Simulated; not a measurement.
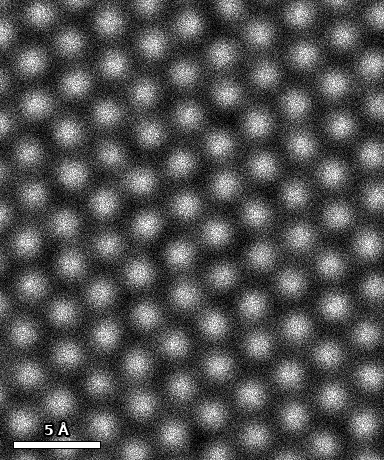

Dark-field STEM-like image of Ga (P6_3/mmc, No. 194) along [100]. Simulated incoherent Z contrast: every atom adds Z^1.8 spread by a probe of 1.30 Å full width; channelling and multiple scattering are left out. The probe carries 25 % of its weight in a tail 2.5 times as wide. Shot noise and the speckle of an amorphous layer were added. Structure: the end point of a relaxation with DFT, LDA (PW92), plane waves (420 eV) with PAW, scalar-relativistic; the starting structure was generated, so it need not be a known form of this composition.

### What can be read from this image?

The columns repeat on a rectangular net of 2.54 × 4.63 Å (plane group p2mg). All columns are alike (Ga). The shortest distance between visible columns is 2.47 Å in projection. Along the beam the structure repeats every 2.93 Å (by the cell; the image doesn't show it).

The run behind this (2 atoms in its input) took 9.3 s of wall time on 2 threads of Intel Xeon Platinum 8375C (Ice Lake). The host was shared with other jobs. The program was a development build.
